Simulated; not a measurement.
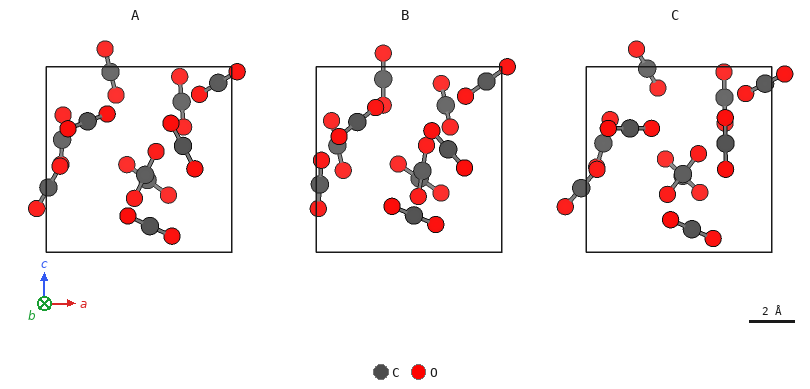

3 geometries from one relaxation of an amorphous cell of composition CO$_{2}$, in shuffled order. The picture is a ball-and-stick view of the cell of the calculation, seen along the b axis.

The cell holds 10 CO2. The run prepares the start of a later molecular dynamics calculation, from a guessed geometry.

These are results of DFT PBE-D3(BJ), scalar-relativistic, plane waves, PAW, not measurements. Settings: plane-wave cutoff 420 eV; k-point mesh 1 × 1 × 1; occupations fermi dirac; smearing width 0.05 eV; no spin polarisation; atoms relaxed in a fixed cell; force threshold 0.3 eV/Å; at most 15 steps.

### Put them in the order of the run, from the start to the converged end.

B, A, C. They are steps 0, 5, 12, at +65.2 meV per atom, +8.5 meV per atom relative to the last. Over 10 accepted moves (12 points after the start) the energy falls by 65.2 meV per atom. The largest force component goes from 1.6 to 0.039 eV/Å. 2 steps only repeated the SCF at the same geometry. The forces were under the threshold at step 7 (counted from 0), but the run went on from there. An O atom moves most: 1.29 Å along [2 −1 1]. Largest moves by element: O 1.29 Å, C 0.75 Å. The cell stays as it was. Among the contacts that change: C–O 1.179 → 1.170 Å.

Limits of the set-up: the program's low-accuracy preset was used; the periodic images lie only 8.4 Å apart, so the values are limited by the cell's size.

The PBE-D3(BJ) relaxation behind this (30 atoms in its input) took 46 s (wall time) on one thread of Intel Xeon Platinum 8488C (Sapphire Rapids). The command was `dft run input.yaml --threads 1 --pin off --max-ram 3072MiB --backend cpu --events-out ev --progress --plain --runs-dir out`. The host was shared with other jobs. The program was a development build.
